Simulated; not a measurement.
## What a change does: band-structure calculation on InGaP2

System: InGaP2 (R3m, 8 atoms in the cell).
Method of run 1: DFT, PBE, plane waves, PAW, no spin polarisation.

The structure was built on a prototype by a generator; it need not be a known phase. The geometry comes from this level: r2SCAN. Text and figures count atoms from 1; the logs count them from 0 in places.

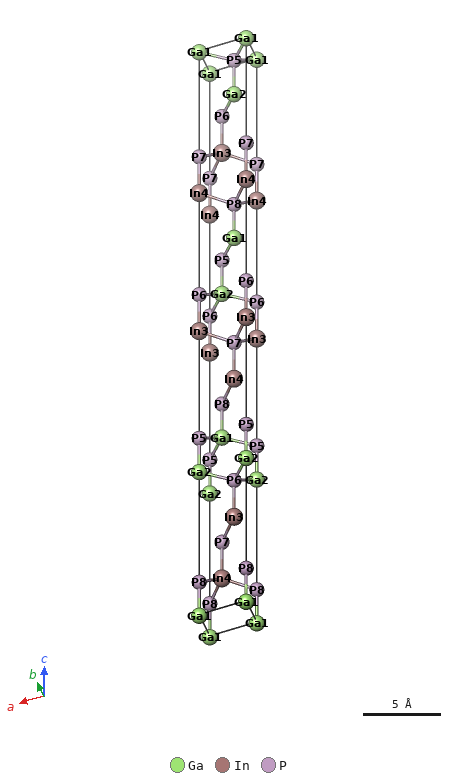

The structure (ball-and-stick view of the cell 3 times as large as that of the calculation, set on its symmetry axes, seen at an oblique angle; atoms are numbered from 1 in the order of the input). An atom can appear more than once, as a periodic image.

Input, run 1:
```yaml
crystal:
  lattice:
    - [2.0071776008, 1.1588445281, 13.1734892072]
    - [-2.0071776008, 1.1588445281, 13.1734892072]
    - [0.0, -2.3176890562, 13.1734892072]
  atoms:
    - { symbol: Ga, position: [0.9976420414, -0.0023579586, -0.0023579586] }
    - { symbol: Ga, position: [0.2526551929, 0.2526551929, 0.2526551929] }
    - { symbol: In, position: [0.50278629, 0.50278629, 0.50278629] }
    - { symbol: In, position: [0.7477740989, 0.7477740989, 0.7477740989] }
    - { symbol: P, position: [0.3125020586, 0.3125020586, 0.3125020586] }
    - { symbol: P, position: [0.5674369062, 0.5674369062, 0.5674369062] }
    - { symbol: P, position: [0.8120095604, 0.8120095604, 0.8120095604] }
    - { symbol: P, position: [0.0571938516, 0.0571938516, 0.0571938516] }
kpoints:
  mp_grid: { grid: [8, 8, 8] }
  band_path:
    path:
      - [0.0, 0.0, 0.0]
      - [-0.5, -0.5, -0.5]
      - [-0.5, -0.1718255707, -0.8281744293]
      - [-0.1718255707, 0.1718255707, -0.5]
      - [0.0, 0.0, -0.5]
      - [0.0, 0.3359127854, -0.3359127854]
      - [-0.3359127854, 0.0, -0.6640872146]
      - [-0.5, 0.0, -0.5]
    npoints: 1
hamiltonian:
  xc: pbe
scf:
  occupations: { method: fixed }
  n_extra_bands: 6
output:
  forces: true
  stress: true
  eigenvalues: true
```

Launched with:
```bash
dft run input.yaml --threads 2 --pin off --max-ram 3686MiB --backend cpu --events-out ev --progress --plain --runs-dir out
```

Hardware: 2 threads of Arm Neoverse V1, 24 GiB of memory available, shared host.

Output, shortened to warnings, some set-up lines, iterations and results (run 1):
```
Basis set: ecut = 420 eV, 3597 PW (Γ), FFT grids on a1−a3, a2−a3, a3, exchange–correlation on 54×54×180 points (8 copies of the dense FFT grid, shifted against one another)
Symmetry: 6 space group operations
k-points: 65 of 512 (time reversal used)
Initial density: superposition of atomic densities (neutral atoms: chi_scale 0, normalization atom), corrected by the library's trained network
[...]
SCF iter   1: F=—  HF=-21786.822552 eV  |F-HF|=—  |Δ(HF+E_count)|=         —  Δρ=1.64e-3  dr2=2.94e-2  ethr=1.77e-3  ⟨swp⟩=5.9  Hψ=10569  notcnv=0  defer=245
SCF iter   2: F=—  HF=-21786.814709 eV  |F-HF|=—  |Δ(HF+E_count)|=   7.84e-3  Δρ=8.65e-4  dr2=2.46e-3  ethr=4.09e-5  ⟨swp⟩=3.3  Hψ=5004  notcnv=0  defer=260
SCF iter   3: F=—  HF=-21786.814509 eV  |F-HF|=—  |Δ(HF+E_count)|=   1.99e-4  Δρ=3.88e-4  dr2=4.73e-4  ethr=3.42e-6  ⟨swp⟩=2.0  Hψ=5110  notcnv=0  defer=260
SCF iter   4: F=—  HF=-21786.814605 eV  |F-HF|=—  |Δ(HF+E_count)|=   9.59e-5  Δρ=1.92e-4  dr2=9.85e-5  ethr=6.57e-7  ⟨swp⟩=2.0  Hψ=5068  notcnv=0  defer=260
SCF iter   5: F=—  HF=-21786.814659 eV  |F-HF|=—  |Δ(HF+E_count)|=   5.32e-5  Δρ=7.62e-5  dr2=1.42e-5  ethr=1.37e-7  ⟨swp⟩=2.0  Hψ=4966  notcnv=0  defer=259
SCF iter   6: F=—  HF=-21786.814679 eV  |F-HF|=—  |Δ(HF+E_count)|=   2.05e-5  Δρ=2.10e-5  dr2=9.73e-7  ethr=1.98e-8  ⟨swp⟩=3.0  Hψ=6004  notcnv=0  defer=260
SCF iter   7: F=-21786.814681 eV  HF=-21786.814681 eV  |F-HF|=5.42e-8  |Δ(HF+E_count)|=   1.49e-6  Δρ=5.50e-6  dr2=7.71e-8  ethr=1.39e-10  ⟨swp⟩=14.5  Hψ=16933  notcnv=0
SCF 1 converged in 7 iterations: F = -21786.814681 eV  dr2 = 7.71e-8
NSCF: frozen V_eff on 8 k-points
SCF converged after 7 iterations
Free energy (F): -21786.814681 eV
Harris-Foulkes:  -21786.814681 eV  (|F-HF|=5.42e-8)
Internal energy: -21786.814681 eV  (E = F + TS)
E sigma→0 (E₀):  -21786.814681 eV
Fermi energy:    7.029253 eV
--- Per-component energies (eV) ---
  E_band       = -229.784166
  E_kinetic    = 998.310899
  E_local      = -7309.273953  (includes V_loc(G=0)·N_el)
  E_nonlocal   = 1720.968059
  E_hartree    = 3190.558828
  E_xc         = -813.827334
  E_vxc        = -556.579865  (∫ρ·V_xc dr)
  E_paw        = -14568.034974  (= ΣΔE_a)
  E_vpaw       = -1464.321957  (= ΣTr[D̂ρ^β])
  E_aug_tail   = -0.000163  (compensation charges beyond the density's cutoff)
  E_ewald      = -5005.516041
  E_smearing   = -0.000000  (= −TS)
  E_closure    = -0.000000  (closes the sum)
  Σ components = -21786.814681   (vs F -21786.814681, Δ=0.00e0)
--- Forces (eV/Å), atoms counted from 1 ---
  atom   1  Ga     0.00000000    -0.00000000    -0.04111029
  atom   2  Ga     0.00000000    -0.00000000    -0.04485969
  atom   3  In     0.00000000    -0.00000000     0.02771815
  atom   4  In     0.00000000    -0.00000000     0.02878353
  atom   5  P      0.00000000     0.00000000     0.04034122
  atom   6  P      0.00000000     0.00000000    -0.00635022
  atom   7  P      0.00000000     0.00000000    -0.02232032
  atom   8  P      0.00000000     0.00000000     0.01779522
  max |Σ_I F_I| component: 2.40e-6 eV/Å
--- Stress (GPa, compression-positive) ---
        1.962511       0.000000       0.000000
        0.000000       1.962511      -0.000000
        0.000000      -0.000000       2.049755
  P = ⅓ Tr σ = 1.9916 GPa (19.916 kbar)
```

Run 2 used a changed input.

The two runs side by side:

| quantity | run 1 | run 2 |
| --- | --- | --- |
| outcome | converged | converged |
| free energy per atom (eV) | −2723.3518 | −2730.5150 |
| gap on the mesh (eV) | 0.76 | 1.20 |
| pressure (GPa) | 1.99 | −0.01 |
| largest force (eV/Å) | 0.045 | 0.004 |
| SCF iterations | 7 | 8 |
| irreducible k-points | 65 | 65 |
| plane waves at Γ | 3597 | 4741 |
| wall time (shared host) | 35 s | 75 s |

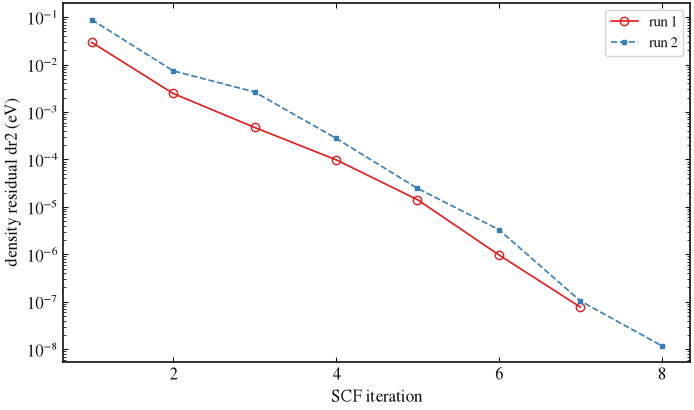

Convergence of the two runs: density residual dr2 against the SCF iteration. Run 1 takes 7 iterations in all, and run 2 takes 8.

Which change of the input explains these differences?

The change (lines with − go, lines with + come):
```diff
-  xc: pbe
+  xc: r2scan
```

The total energies belong to different methods, so their difference says nothing on which is more stable or more accurate. The gap on the mesh goes from 0.76 to 1.20 eV. The pressure goes from 1.99 to −0.01 GPa. The largest force goes from 0.045 to 0.004 eV/Å. The functional changes from PBE to r2SCAN. The SCF takes 8 iterations against 7. The default cutoff goes from 420 to 500 eV with the change. The plane waves at Γ go from 3597 to 4741. On the same kind of shared host run 2 took about 2.1 times as long.

Output, shortened to warnings, some set-up lines, iterations and results (run 2):
```
Basis set: ecut = 500 eV, 4741 PW (Γ), FFT grids on a1−a3, a2−a3, a3, exchange–correlation on 120×120×400 points (64 copies of the dense FFT grid, shifted against one another)
Symmetry: 6 space group operations
k-points: 65 of 512 (time reversal used)
Initial density: superposition of atomic densities (neutral atoms: chi_scale 0, normalization atom), corrected by the library's trained network
[...]
SCF iter   1: F=—  HF=-21844.092082 eV  |F-HF|=—  |Δ(HF+E_count)|=         —  Δρ=7.65e-3  dr2=8.83e-2  dr2_τ=3.72e-2  ethr=1.77e-3  ⟨swp⟩=5.8  Hψ=10665  notcnv=0  defer=243
SCF iter   2: F=—  HF=-21844.120439 eV  |F-HF|=—  |Δ(HF+E_count)|=   2.84e-2  Δρ=2.43e-3  dr2=7.37e-3  dr2_τ=3.59e-4  ethr=1.23e-4  ⟨swp⟩=3.0  Hψ=5858  notcnv=0  defer=260
SCF iter   3: F=—  HF=-21844.119700 eV  |F-HF|=—  |Δ(HF+E_count)|=   7.39e-4  Δρ=1.64e-3  dr2=2.65e-3  dr2_τ=5.72e-5  ethr=1.02e-5  ⟨swp⟩=2.4  Hψ=5144  notcnv=0  defer=260
SCF iter   4: F=—  HF=-21844.119954 eV  |F-HF|=—  |Δ(HF+E_count)|=   2.54e-4  Δρ=3.88e-4  dr2=2.79e-4  dr2_τ=8.95e-6  ethr=3.67e-6  ⟨swp⟩=2.8  Hψ=5029  notcnv=0  defer=260
SCF iter   5: F=—  HF=-21844.120004 eV  |F-HF|=—  |Δ(HF+E_count)|=   5.06e-5  Δρ=8.21e-5  dr2=2.46e-5  dr2_τ=7.69e-7  ethr=3.87e-7  ⟨swp⟩=3.0  Hψ=5126  notcnv=0  defer=260
SCF iter   6: F=—  HF=-21844.120035 eV  |F-HF|=—  |Δ(HF+E_count)|=   3.04e-5  Δρ=3.21e-5  dr2=3.32e-6  dr2_τ=7.82e-8  ethr=3.41e-8  ⟨swp⟩=2.3  Hψ=3808  notcnv=0  defer=260
SCF iter   7: F=—  HF=-21844.120036 eV  |F-HF|=—  |Δ(HF+E_count)|=   9.85e-7  Δρ=6.32e-6  dr2=1.04e-7  dr2_τ=5.24e-9  ethr=4.61e-9  ⟨swp⟩=2.2  Hψ=4147  notcnv=0  defer=260
SCF iter   8: F=-21844.120036 eV  HF=-21844.120036 eV  |F-HF|=8.91e-9  |Δ(HF+E_count)|=   3.30e-8  Δρ=2.00e-6  dr2=1.18e-8  dr2_τ=5.51e-10  ethr=1.39e-10  ⟨swp⟩=15.1  …
SCF 1 converged in 8 iterations: F = -21844.120036 eV  dr2 = 1.18e-8
NSCF: frozen V_eff on 8 k-points
SCF converged after 8 iterations
Free energy (F): -21844.120036 eV
Harris-Foulkes:  -21844.120036 eV  (|F-HF|=8.91e-9)
Internal energy: -21844.120036 eV  (E = F + TS)
E sigma→0 (E₀):  -21844.120036 eV
Fermi energy:    6.854080 eV
--- Per-component energies (eV) ---
  E_band       = -267.800276
  E_kinetic    = 995.898275
  E_local      = -7316.629295  (includes V_loc(G=0)·N_el)
  E_nonlocal   = 1724.495436
  E_hartree    = 3199.787413
  E_xc         = -758.990056
  E_vxc        = -590.756736  (∫ρ·V_xc dr)
  E_paw        = -14683.427293  (= ΣΔE_a)
  E_vpaw       = -1512.804647  (= ΣTr[D̂ρ^β])
  E_aug_tail   = -0.000058  (compensation charges beyond the density's cutoff)
  E_vtau       = 32.421711  (kinetic-family band-sum trace: ∫τ·v_τ [+ j·A + Jᵃ·Aᵃ] dr)
  E_ewald      = -5005.516041
  E_core_change = 0.261583  (= ΣΔE_core)
  E_smearing   = -0.000000  (= −TS)
  E_closure    = -0.000000  (closes the sum)
  Σ components = -21844.120036   (vs F -21844.120036, Δ=0.00e0)
--- Forces (eV/Å), atoms counted from 1 ---
  atom   1  Ga     0.00000000    -0.00000000     0.00379280
  atom   2  Ga     0.00000000    -0.00000000     0.00198085
  atom   3  In     0.00000000    -0.00000000     0.00123351
  atom   4  In     0.00000000    -0.00000000     0.00064069
  atom   5  P      0.00000000     0.00000000    -0.00196232
  atom   6  P      0.00000000     0.00000000    -0.00330601
  atom   7  P      0.00000000     0.00000000     0.00005391
  atom   8  P      0.00000000     0.00000000    -0.00243234
  max |Σ_I F_I| component: 1.09e-6 eV/Å
--- Stress (GPa, compression-positive) ---
       -0.032864       0.000000       0.000000
        0.000000      -0.032864      -0.000000
       -0.000000      -0.000000       0.020993
  P = ⅓ Tr σ = -0.0149 GPa (-0.149 kbar)
```
